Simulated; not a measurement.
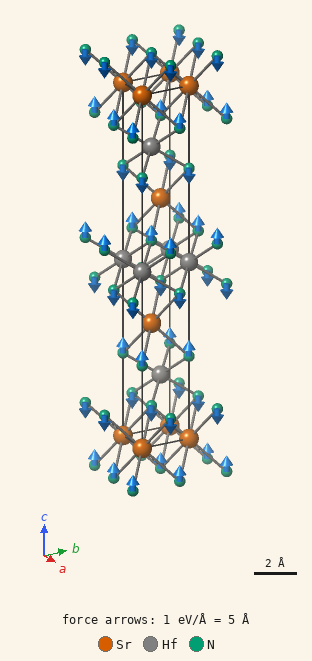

A changed version of crystalline SrHfN2 (a generated structure, set up in R-3m) at its r2SCAN-relaxed geometry, with the computed forces as blue arrows. Style: ball-and-stick. Shown: the conventional cell (3 times the calculation's cell), slightly off an axis. Lengths and directions refer to the drawn axes.

The calculation used DFT, PBE, plane waves, PAW. (plane-wave cutoff 420 eV; k-point mesh 8 × 8 × 8; occupations fermi dirac; smearing width 0.02 eV; no spin polarisation)

Question: Describe the distortion and the response.

Answer: All lengths are scaled by −2.5 % (volume −7.3 %). The atoms were relaxed with r2SCAN under that strain, and this is a single point on that geometry. Near-neighbour distances before and after: N–Sr 2.625 → 2.548 Å, Hf–N 2.257 → 2.210 Å. The space group stays R-3m (No. 166). The energy rises by 58.6 meV per atom. Pressure: 2.3 GPa before, 17.0 GPa after. The largest forces, 0.16 eV/Å, act on 2 N atoms of the calculation's cell.

Timing: two timed runs behind this (PBE single point; inputs of 4 atoms) needed 4.3 s of wall time each, on 4 threads of Intel Xeon at 2.5 GHz (Skylake/Cascade Lake). The hosts were shared with other jobs. The program was a development build.
